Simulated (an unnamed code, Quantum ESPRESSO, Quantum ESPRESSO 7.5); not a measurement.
# 2H-HfCl2, 1 layer: biaxial strain by an ASE script

Aim: band edges, gap and stiffness of 2H-HfCl2, 1 layer under biaxial strain.

Method: plane-wave DFT, PBE, GBRV ultrasoft pseudopotentials (geometry by the unnamed code with PAW datasets; geometry under PBE), in Quantum ESPRESSO 7.5.

## 1. The starting structure

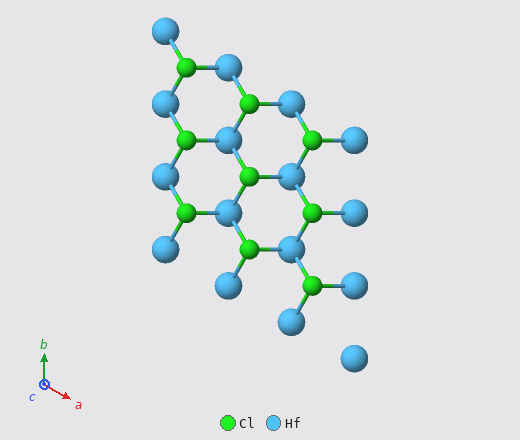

Start, viewed from above; chlorine green, hafnium blue. 3×3×1 cells are drawn. Bonds to atoms that aren't drawn are left out. Some periodic images of atoms are drawn too.

The cell holds 3 atoms: 2 Cl and 1 Hf. Cell: a = 3.561 Å, b = 3.561 Å, c = 18.508 Å, α = 90.0°, β = 90.0°, γ = 120.0°. It derives from HfCl2. Vacuum lies along c.

This sheet is a model structure: its symmetry is held, and its stability is not tested here.

## 2. Relaxation with the unnamed code

A relaxation in the unnamed code fixes the structure of this slab for the runs on it.

input.yaml reads:

```yaml
crystal:
  lattice:
    - [3.5607, 0.0, 0.0]
    - [-1.78035, 3.0836566553, 0.0]
    - [0.0, 0.0, 18.5084534599]
  atoms:
    - { symbol: Cl, position: [0.3333333333, 0.6666666667, 0.4052202425] }
    - { symbol: Hf, position: [0.0, 0.0, 0.5] }
    - { symbol: Cl, position: [0.3333333333, 0.6666666667, 0.5947797575] }
kpoints:
  mp_grid: { grid: [12, 12, 1] }
hamiltonian:
  xc: pbe
scf:
  occupations: { method: fermi_dirac, width: 0.05 }
  convergence: { dr2_threshold: 1.0e-08 }
efield:
  axis: 3
  dipole_correction: true
  ramp_position: 0.97
  ramp_width: 0.04
relax:
  f_tol: 0.01
  cell: { fix: [c, alpha, beta] }
output:
  write_potential: true
  write_density: true
  volumetric_format: npy
```

Command:

```bash
$ dft run input.yaml --threads 2 --pin off --max-ram 4096MiB --backend cpu --events-out ev --progress --plain --runs-dir out
```

Numbers of over 12 decimals in the logs are rounded to 6 here.

The program printed:

```text
Warning: relax.cell: scf.convergence.dr2_threshold = 1e-8 eV is looser than the 3e-10 eV advised for a relaxation that steers and ends on the stress (1e-10 eV for each atom of the cell: 3). What an SCF threshold leaves in a stress goes as its square root, and in the free energy as the threshold itself, and one threshold admits the most on a small cell: [figures from the program's tests cut] Set scf.convergence.dr2_threshold to 3e-10 eV or tighter. The threshold is an SCF's pass mark: one that does not reach it within its budget of iterations ends unconverged, or closes short of it on a stop that the run arms, and scf.convergence.dr2_threshold's page says what that costs each kind of run
Engine: dft, x86_64-unknown-linux-gnu
Pseudopotentials: kind: paw
Pseudopotential: Cl, paw, valence charge 7, recommended cutoff 420 eV (normal), Cl.paw
Pseudopotential: Hf, paw, valence charge 26, recommended cutoff 420 eV (normal), Hf.paw
Functional definition: PBE
  parameter kappa = 0.804
  parameter beta = 0.066725
  exchange = pbe_x(kappa = kappa, mu = beta*pi^2/3)
  correlation = pbe_c(beta = beta)
Crystal: 3 atoms, lattice volume = 203.222 Å³
Basis set: ecut = 420 eV, 3943 PW (Γ), exchange–correlation on 48×48×250 points (8 copies of the dense FFT grid, shifted against one another)
Bands: 24, of which v1, the nominal top of the filled ones, is band 20 counted from 1 (19 counted from 0)
Symmetry: 6 space group operations
k-points: 19 of 144 (time reversal used)
Non-local potential: Cl, projectors of the file, l = 0: 2, l = 1: 2, l = 2: 2
Non-local potential: Hf, projectors of the file, l = 0: 3, l = 1: 2, l = 2: 2, l = 3: 3
PAW form: soft (Blöchl's): semilocal exchange-correlation on the pseudo side does not see the compensation charge
PAW one-centre angular grid: Cl, 110 points (default); XC on 64 Gauss nodes
PAW one-centre angular grid: Hf, 590 points (default); XC on 64 Gauss nodes
Initial density: superposition of atomic densities (neutral atoms: chi_scale 0, normalization atom), corrected by the library's trained network
Initial wavefunctions: pseudopotential atomic-orbital guess
Functional: x = pbe(κ = 0.804, μ = 0.219515), c = pbe(β = 0.066725)
SCF iter   1: F=—  HF=-17884.581695 eV  |F-HF|=—  |Δ(HF+E_count)|=         —  Δρ=2.77e-3  dr2=2.20e-2  ethr=1.77e-3  p=0.001 e·Å  D=6.89e-4 V/Å  ΔV_dip=-0.01 eV  dr2_dipole=1.71e-6  V_vac-E_F(+/−)=3.77/3.79 eV  ⟨swp⟩=6.9  Hψ=2061  notcnv=0
efield: sawtooth ramp at fractional position 0.9700 (set: `efield.ramp_position`, or a place that a band, a saddle search or an elastic batch's reference lends), width 0.0400; the density the first Hamiltonian is built on has a dipole p = 0.001 e·Å; the dipole correction subtracts the counter field D = 6.89e-4 V/Å, which shifts the + side's vacuum level by -0.01 eV against the − side's; the planar-averaged density in the ramp window peaks in size at 7.0e-5 e/Å³
preconditioner: auto → Resta (q_TF=auto, 2.081 Å⁻¹)  ε∞=2.4  [insulator: Δε(μ)=1.106 eV  Ē_g=12.396 eV  σ=0.050 eV  W_gap=1.00  n_scr=30 (ndim 8)  ℏωp=14.7 eV  f_vac=0.652  D(μ)=0.00/eV (n_scr^D=0)  ε∞_Penn≈2.4  vacuum switching on, ρ_ref=1.1e-2 e/Å³]
SCF iter   2: F=—  HF=-17884.579632 eV  |F-HF|=—  |Δ(HF+E_count)|=   2.06e-3  Δρ=1.31e-3  dr2=3.87e-3  ethr=5.49e-5  p=0.000 e·Å  D=1.11e-4 V/Å  ΔV_dip=-0.00 eV  dr2_dipole=1.88e-7  V_vac-E_F(+/−)=3.59/3.59 eV  ⟨swp⟩=2.0  Hψ=988  notcnv=0
SCF iter   3: F=—  HF=-17884.580852 eV  |F-HF|=—  |Δ(HF+E_count)|=   1.22e-3  Δρ=4.88e-4  dr2=6.37e-4  ethr=9.67e-6  p=0.000 e·Å  D=1.77e-4 V/Å  ΔV_dip=-0.00 eV  dr2_dipole=3.85e-7  V_vac-E_F(+/−)=3.54/3.54 eV  ⟨swp⟩=3.0  Hψ=861  notcnv=0
SCF iter   4: F=—  HF=-17884.581038 eV  |F-HF|=—  |Δ(HF+E_count)|=   1.86e-4  Δρ=1.64e-4  dr2=4.25e-5  ethr=1.59e-6  p=-0.000 e·Å  D=-6.04e-5 V/Å  ΔV_dip=0.00 eV  dr2_dipole=8.23e-8  V_vac-E_F(+/−)=3.50/3.49 eV  ⟨swp⟩=2.0  Hψ=817  notcnv=0
SCF iter   5: F=—  HF=-17884.581011 eV  |F-HF|=—  |Δ(HF+E_count)|=   2.71e-5  Δρ=5.63e-5  dr2=6.04e-6  ethr=1.06e-7  p=0.000 e·Å  D=2.19e-5 V/Å  ΔV_dip=-0.00 eV  dr2_dipole=1.55e-8  V_vac-E_F(+/−)=3.49/3.49 eV  ⟨swp⟩=2.0  Hψ=834  notcnv=0
SCF iter   6: F=—  HF=-17884.580977 eV  |F-HF|=—  |Δ(HF+E_count)|=   3.38e-5  Δρ=1.20e-5  dr2=2.62e-7  ethr=1.51e-8  p=-0.000 e·Å  D=-5.43e-6 V/Å  ΔV_dip=0.00 eV  dr2_dipole=3.56e-10  V_vac-E_F(+/−)=3.49/3.49 eV  ⟨swp⟩=2.0  Hψ=826  notcnv=0
SCF iter   7: F=—  HF=-17884.580978 eV  |F-HF|=—  |Δ(HF+E_count)|=   7.68e-7  Δρ=3.26e-6  dr2=3.00e-8  ethr=6.56e-10  p=0.000 e·Å  D=9.74e-6 V/Å  ΔV_dip=-0.00 eV  dr2_dipole=2.24e-9  V_vac-E_F(+/−)=3.49/3.49 eV  ⟨swp⟩=2.2  Hψ=725  notcnv=0
SCF iter   8: F=—  HF=-17884.580978 eV  |F-HF|=—  |Δ(HF+E_count)|=   7.85e-8  Δρ=1.33e-6  dr2=1.31e-8  ethr=2.50e-11  p=-0.000 e·Å  D=-1.18e-5 V/Å  ΔV_dip=0.00 eV  dr2_dipole=3.51e-9  V_vac-E_F(+/−)=3.49/3.49 eV  ⟨swp⟩=9.6  Hψ=3264  notcnv=0
SCF iter   9: F=-17884.580978 eV  HF=-17884.580978 eV  |F-HF|=2.06e-9  |Δ(HF+E_count)|=   3.64e-9  Δρ=4.73e-7  dr2=3.64e-10  ethr=2.50e-11  p=0.000 e·Å  D=1.53e-6 V/Å  ΔV_dip=-0.00 eV  dr2_dipole=3.18e-11  V_vac-E_F(+/−)=3.49/3.49 eV  ⟨swp⟩=8.9  Hψ=2922  notcnv=0
SCF 1 converged in 9 iterations: F = -17884.580978 eV  dr2 = 3.64e-10
  greatest PAW one-centre occupation: 0.998 electrons in one spin orbital (limit 2), on the Hf atom at site 1 (counted from 0), in its partial waves of l = 3
relax step   1: F+E_penalty+E_count = -17884.58097821 eV  Δ(F+E_penalty+E_count) = +0.000e0 eV  max|allowed force component| = 7.211e-1 eV/Å  Δτ_max = 0.0000 Å  P = -3.058 GPa  Ω = 203.222 Å³  fix = [c, alpha, beta]  reactions: c -1.994 GPa  (9 SCF iters, accepted)
Crystal: 3 atoms, lattice volume = 183.753 Å³
Basis set: ecut = 420 eV, 3601 PW (Γ), exchange–correlation on 48×48×250 points (8 copies of the dense FFT grid, shifted against one another)
Initial density: handed on by an earlier stage of this run
Initial wavefunctions: those handed on with the density
iter 1 solved again at ethr=7.73e-4 eV; its pass at ethr=3.10e-3 eV (dr2=3.09e-1 eV) is discarded
SCF iter   1: F=—  HF=-17884.934144 eV  |F-HF|=—  |Δ(HF+E_count)|=         —  Δρ=6.28e-3  dr2=3.07e-1  ethr=7.73e-4  p=0.000 e·Å  D=8.57e-7 V/Å  ΔV_dip=-0.00 eV  dr2_dipole=2.19e-11  V_vac-E_F(+/−)=3.77/3.77 eV  ⟨swp⟩=1.3  Hψ=3036  notcnv=0
[...]
SCF iter  10: F=-17884.885388 eV  HF=-17884.885388 eV  |F-HF|=6.80e-10  |Δ(HF+E_count)|=   2.11e-9  Δρ=2.75e-7  dr2=2.95e-10  ethr=2.50e-11  p=-0.000 e·Å  D=-1.99e-6 V/Å  ΔV_dip=0.00 eV  dr2_dipole=8.88e-11  V_vac-E_F(+/−)=3.36/3.36 eV  ⟨swp⟩=9.0  Hψ=3195  notcnv=0
SCF 3 converged in 10 iterations: F = -17884.885388 eV  dr2 = 2.95e-10
relax step   3: F+E_penalty+E_count = -17884.88538849 eV  Δ(F+E_penalty+E_count) = -2.036e-2 eV  max|allowed force component| = 1.875e-1 eV/Å  Δτ_max = 0.1053 Å  P = +0.013 GPa  Ω = 176.448 Å³  energy of the carried Pulay correction = +7.796e-4 eV  fix = [c, alpha, beta]  reactions: c -0.602 GPa  (10 SCF iters, accepted)
[...]
relax step   4: F+E_penalty+E_count = -17884.89532074 eV  Δ(F+E_penalty+E_count) = -9.932e-3 eV  max|allowed force component| = 2.043e-2 eV/Å  Δτ_max = 0.0361 Å  P = -0.080 GPa  Ω = 180.104 Å³  energy of the carried Pulay correction = +6.667e-4 eV  fix = [c, alpha, beta]  reactions: c -0.063 GPa  (8 SCF iters, accepted)
[...]
relax step   5: F+E_penalty+E_count = -17884.89545807 eV  Δ(F+E_penalty+E_count) = -1.373e-4 eV  max|allowed force component| = 2.910e-3 eV/Å  Δτ_max = 0.0013 Å  P = +0.008 GPa  Ω = 179.704 Å³  energy of the carried Pulay correction = +6.789e-4 eV  fix = [c, alpha, beta]  reactions: c +0.009 GPa  (7 SCF iters, accepted)
Initial wavefunctions: pseudopotential atomic-orbital guess (no wavefunctions were taken with the density)
iter 1 solved again at ethr=3.06e-8 eV; its pass at ethr=3.10e-3 eV (dr2=1.22e-5 eV) is discarded
SCF iter   1: F=—  HF=-17884.894936 eV  |F-HF|=—  |Δ(HF+E_count)|=         —  Δρ=4.30e-5  dr2=3.87e-7  ethr=3.06e-8  p=0.000 e·Å  D=6.41e-6 V/Å  ΔV_dip=-0.00 eV  dr2_dipole=7.37e-10  V_vac-E_F(+/−)=3.26/3.26 eV  ⟨swp⟩=4.9  Hψ=3991  notcnv=0
efield: sawtooth ramp at fractional position 0.9700 (set: `efield.ramp_position`, or a place that a band, a saddle search or an elastic batch's reference lends), width 0.0400; the density the first Hamiltonian is built on has a dipole p = 0.000 e·Å; the dipole correction subtracts the counter field D = 6.41e-6 V/Å, which shifts the + side's vacuum level by -0.00 eV against the − side's; the planar-averaged density in the ramp window peaks in size at 1.4e-7 e/Å³
preconditioner: auto → none  [insulator: Δε(μ)=1.055 eV  Ē_g=12.792 eV  σ=0.050 eV  W_gap=1.00  n_scr=12 (ndim 8)  ℏωp=15.7 eV  f_vac=0.650  D(μ)=0.00/eV (n_scr^D=0)  ε∞_Penn≈2.5]
SCF iter   2: F=—  HF=-17884.894792 eV  |F-HF|=—  |Δ(HF+E_count)|=   1.44e-4  Δρ=3.42e-5  dr2=1.15e-6  ethr=9.68e-10  p=-0.000 e·Å  D=-1.29e-5 V/Å  ΔV_dip=0.00 eV  dr2_dipole=3.48e-9  V_vac-E_F(+/−)=3.26/3.26 eV  ⟨swp⟩=3.5  Hψ=1102  notcnv=0
SCF iter   3: F=—  HF=-17884.894792 eV  |F-HF|=—  |Δ(HF+E_count)|=   2.33e-7  Δρ=1.45e-5  dr2=2.32e-7  ethr=9.68e-10  p=0.000 e·Å  D=2.11e-5 V/Å  ΔV_dip=-0.00 eV  dr2_dipole=8.40e-9  V_vac-E_F(+/−)=3.26/3.26 eV  ⟨swp⟩=2.0  Hψ=836  notcnv=0
SCF iter   4: F=—  HF=-17884.894792 eV  |F-HF|=—  |Δ(HF+E_count)|=   9.27e-8  Δρ=8.21e-6  dr2=2.41e-7  ethr=5.79e-10  p=-0.000 e·Å  D=-4.01e-5 V/Å  ΔV_dip=0.00 eV  dr2_dipole=3.24e-8  V_vac-E_F(+/−)=3.26/3.26 eV  ⟨swp⟩=2.9  Hψ=851  notcnv=0
SCF iter   5: F=—  HF=-17884.894792 eV  |F-HF|=—  |Δ(HF+E_count)|=   2.40e-8  Δρ=3.79e-6  dr2=2.52e-8  ethr=5.79e-10  p=0.000 e·Å  D=1.64e-5 V/Å  ΔV_dip=-0.00 eV  dr2_dipole=5.07e-9  V_vac-E_F(+/−)=3.26/3.26 eV  ⟨swp⟩=2.0  Hψ=573  notcnv=0
SCF iter   6: F=-17884.894792 eV  HF=-17884.894792 eV  |F-HF|=2.38e-9  |Δ(HF+E_count)|=   1.87e-9  Δρ=2.22e-6  dr2=3.05e-9  ethr=2.50e-11  p=-0.000 e·Å  D=-3.54e-6 V/Å  ΔV_dip=0.00 eV  dr2_dipole=3.18e-10  V_vac-E_F(+/−)=3.26/3.26 eV  ⟨swp⟩=8.4  Hψ=3517  notcnv=0
SCF 6 converged in 6 iterations: F = -17884.894792 eV  dr2 = 3.05e-9
relax step   6: F+E_penalty+E_count = -17884.89479165 eV  Δ(F+E_penalty+E_count) = +6.664e-4 eV  max|allowed force component| = 3.108e-3 eV/Å  Δτ_max = 0.0000 Å  P = +0.008 GPa  Ω = 179.704 Å³  fix = [c, alpha, beta]  reactions: c +0.010 GPa  stress off target by 6.74e-3 GPa on what of the cell is left free  SCF on the basis re-selected at this cell (its energy is not comparable with the rows above)  (6 SCF iters)
basis re-selected at this cell: Δ(F+E_penalty+E_count) = +6.664e-4 eV, ΔP = -0.000 GPa vs the last step (what re-selecting the basis moved, of the pressure what is left beyond the Pulay correction that the steps carried, after the strain that the cell walked since its last selection, with what the two solves' SCF thresholds leave and, on support functions, any second-order correction that the steps lacked; it is no m [...]
WARN: The output density's exchange-correlation potential varies sharply where the density is thin. Do not read a vacuum level from v_tot or v_xc, or from such a field of the output density. On a cell that repeats whose density bears no net charge and no dipole along the vacuum's axis use v_es (v_loc + v_h of the components); under efield.dipole_correction with no amplitude use v_es + v_field, which holds any externa [...]
SCF converged after 6 iterations
Free energy (F): -17884.894792 eV
Harris-Foulkes:  -17884.894792 eV  (|F-HF|=2.38e-9)
Internal energy: -17884.894789 eV  (E = F + TS)
E sigma→0 (E₀):  -17884.894790 eV
Entropy (-TS):   -0.000003 eV (-0.001 meV/atom)
Fermi energy:    2.211623 eV
Dipole field:    D = 0.000022 V/Å  (p = 0.000022 e·Å, saw-weighted, corrected)
Work function:   Φ+ = 3.2611 eV   Φ− = 3.2615 eV
Levels:          The Fermi level and band energies are counted from a zero that moves with the ramp; work functions are not
--- Per-component energies (eV) ---
  E_band       = -569.317523
  E_kinetic    = 746.098732
  E_local      = -34862.941155  (includes V_loc(G=0)·N_el)
  E_nonlocal   = -1187.972859
  E_hartree    = 16905.974192
  E_xc         = -513.997746
  E_vxc        = -510.229580  (∫ρ·V_xc dr)
  E_paw        = -8244.339577  (= ΣΔE_a)
  E_vpaw       = 1433.781684  (= ΣTr[D̂ρ^β])
  E_aug_tail   = 0.000177  (compensation charges beyond the density's cutoff)
  E_efield     = 0.000000  (sawtooth field / dipole correction)
  E_vefield    = -0.000161  (∫n·V_field dr)
  E_ewald      = 9272.283448
  E_smearing   = -0.000003  (= −TS)
  E_closure    = -0.000000  (closes the sum)
  Σ components = -17884.894792   (vs F -17884.894792, Δ=0.00e0)
--- Forces (eV/Å), atoms counted from 1 ---
  atom   1  Cl     0.00000000    -0.00000000    -0.00311071
  atom   2  Hf    -0.00000000     0.00000000     0.00000141
  atom   3  Cl     0.00000000    -0.00000000     0.00310067
  max |Σ_I F_I| component: 8.63e-6 eV/Å
--- Stress (GPa, compression-positive) ---
        0.006742       0.000000      -0.000000
        0.000000       0.006742      -0.000000
       -0.000000      -0.000000       0.009610
  P = ⅓ Tr σ = 0.0077 GPa (0.077 kbar)
--- Band table (eV; the first three rows and the last of 19) ---
  k-point 0: bands = [... 16 lower, -2.9430, -2.6902, -2.6902, 0.9307, 3.0938, 3.0938, 3.5265, 4.0960]
  k-point 1: bands = [... 16 lower, -2.9445, -2.8673, -2.7764, 0.9539, 2.9547, 3.1961, 3.8885, 3.9987]
  k-point 2: bands = [... 16 lower, -3.2680, -2.9968, -2.9551, 0.9364, 2.8191, 3.5187, 3.9359, 4.4744]
  k-point 18: bands = [... 16 lower, -4.5677, -4.3280, -3.8320, 1.7441, 4.1655, 4.2958, 4.7438, 5.9780]
--- Relaxed structure (5 steps of the walk, 5 accepted, 1 SCFs on fresh bases) ---
  F+E_penalty+E_count = -17884.89479165 eV   max|allowed force component| = 3.108e-3 eV/Å   (the final SCF, on the basis selected at the relaxed cell)
  cell:  # Å, volume = 179.7035 Å³
    - [3.348327, 0.0, 0]
    - [-1.674164, 2.899736, 0]
    - [0, 0, 18.5084534599]
  atoms:
    - { symbol: Cl, position: [0.333333, 0.666667, 0.406457] }
    - { symbol: Hf, position: [0, -2.878355989888597e-17, 0.500000] }
    - { symbol: Cl, position: [0.333333, 0.666667, 0.593543] }
```

It took 17 s on 2 threads of Intel Xeon Platinum 8488C (Sapphire Rapids), shared host; peak memory 0.51 GiB.

Step by step:

```tsv
step	energy less that of the first step (eV)	largest force component (eV/Å)	pressure (GPa)	volume (Å³)
1	0.0000	0.7211	-3.06	203.22
2	-0.2841	0.4397	0.39	183.75
3	-0.3044	0.1875	0.01	176.45
4	-0.3143	0.0204	-0.08	180.10
5	-0.3145	0.0029	0.01	179.70
6*	-0.3138	0.0031	0.01	179.70
```

Relaxation steps marked * repeat the geometry before them on a plane-wave basis chosen anew for their cell, so energy and pressure can jump there.

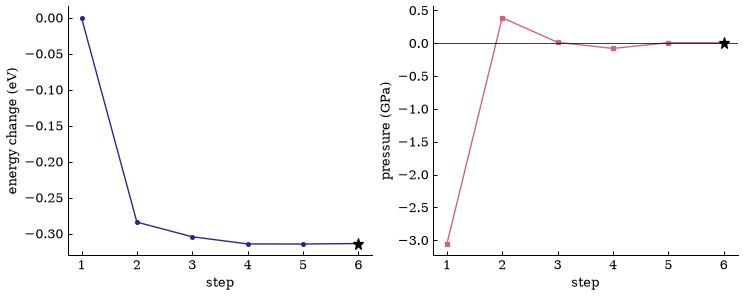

Energy and pressure along the relaxation. Stars mark steps on a basis chosen anew.

```tsv
cell as run	before	after	change
a (Å)	3.561	3.348	-6.0 %
b (Å)	3.561	3.348	-6.0 %
```

The atoms that moved most (Å, along periodic axes as changes of fractional coordinates times the final cell, across vacuum about the mean position):

```tsv
atom	dx	dy	dz	length
Cl3	0.000	0.000	-0.023	0.023
Cl1	0.000	0.000	0.023	0.023
```

The relaxed structure:

```xyz
3
Lattice="3.3483 0.0000 0.0000 -1.6742 2.8997 0.0000 0.0000 0.0000 18.5085" Properties=species:S:1:pos:R:3
Cl    0.0000    1.9332    7.5229
Hf    0.0000    0.0000    9.2542
Cl    0.0000    1.9332   10.9856
```

Numbers from this step:

| Quantity | Value |
| --- | --- |
| free energy | -17884.8948 eV |
| Fermi energy | 2.212 eV |
| gap by band count | 1.055 eV |
| symmetry operations | 6 |
| dipole along the normal | 2.16e-5 e·Å |
| vacuum level at the upper face over a Fermi level inside the gap | 3.261 eV |
| vacuum level at the lower face over a Fermi level inside the gap | 3.261 eV |

[end of part 1 of 2]

[Logs are printed without paths, hosts, clocks, repeated set-up lines and the standing remarks that a program may print on its own settings, such as how far it seeks lower states.]

[Hosts, paths, dates, database ids (printed as entryN), source tags and the programs' standing remarks are cut or masked in the printed files.]

[Maps of the electrostatic potential energy from the unnamed code leave out the sawtooth potential of an applied field or a dipole correction, so their vacuum need not be flat; planar profiles and work functions include it.]
